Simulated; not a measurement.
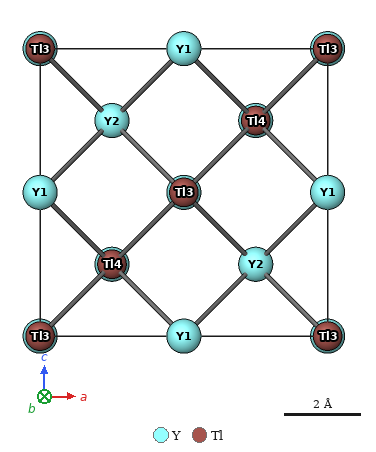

Starting structure of a crystal of YTl (built on the NaTl (B32)_227 type). A ball-and-stick model of the conventional cell (4 times the calculation's cell), seen along the b axis. Lengths and directions refer to the drawn axes.

Case: NaTl (B32) type (Fd-3m, No. 227).

Level of theory: DFT PBE, scalar-relativistic, plane waves, PAW.

The input:
```yaml
crystal:
  lattice:
    - [0.0, 3.7977399543, 3.7977399543]
    - [3.7977399543, 0.0, 3.7977399543]
    - [3.7977399543, 3.7977399543, 0.0]
  atoms:
    - { symbol: "Y", position: [0.5, 0.5, 0.5] }
    - { symbol: "Y", position: [0.75, 0.75, 0.75] }
    - { symbol: Tl, position: [0.0, 0.0, 0.0] }
    - { symbol: Tl, position: [0.25, 0.25, 0.25] }
basis:
  ecutwfc: 420
kpoints:
  mp_grid: { grid: [10, 10, 10] }
hamiltonian:
  xc: pbe
scf:
  occupations: { method: gaussian, width: 0.1 }
output:
  forces: true
  stress: true
  eigenvalues: true
relax:
  adjacent_minimum: "off"
  f_tol: 0.01
  max_steps: 80
  cell: { stress_tol: 0.05 }
```

Launched with:
```bash
dft run input.yaml --threads 1 --pin off --max-ram 2560MiB --backend cpu --events-out ev --progress --plain --runs-dir out
```

### Predict the outcome.

No atom moves by more than 0.005 Å relative to the cell. Cell: a = b = c 7.595 → 7.814 Å (+2.9 %). Volume +8.9 %. Among the contacts that change: Y1–Tl4 3.289 → 3.384 Å, Y1–Y2 3.289 → 3.384 Å, Tl3–Tl4 3.289 → 3.384 Å. The space group stays Fd-3m (No. 227). Over 2 accepted moves (3 points after the start) the energy falls by 24.5 meV per atom. All forces vanish by symmetry, so only the cell relaxes. Pressure: 3.56 GPa at the start and −0.03 GPa at the end. The SCF was repeated once at an unchanged geometry on a basis and grid sized afresh for the cell, which shifted the energy by 0.4 meV per atom at most.

Step by step:

```tsv
step	E − E(0), meV/atom	pressure, GPa	volume, Å³/atom	note
0	0.00	3.56	27.387	
1	-24.11	-0.14	29.927	
2	-24.18	-0.02	29.822	
3	-24.55	-0.03	29.822	same geometry, new basis
```

Final geometry:

```
CELL_PARAMETERS angstrom
0.00000 3.90712 3.90712
3.90712 0.00000 3.90712
3.90712 3.90712 0.00000
ATOMIC_POSITIONS crystal
Y 0.50000 0.50000 0.50000
Y 0.75000 0.75000 0.75000
Tl 0.00000 0.00000 0.00000
Tl 0.25000 0.25000 0.25000
```

The end point in the same view:

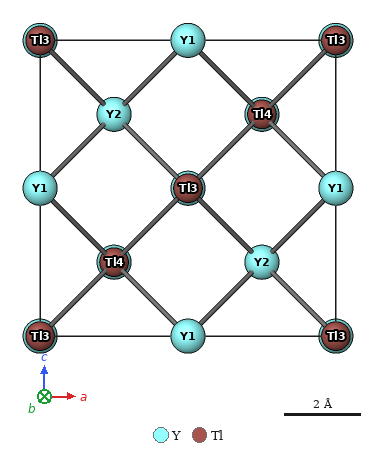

The PBE cell relaxation behind this (4 atoms in its input) took 33 s (wall time) on one thread of Arm Neoverse V1, with a peak memory of 0.45 GiB. The host was shared, so the time is rough. The program was a development build.
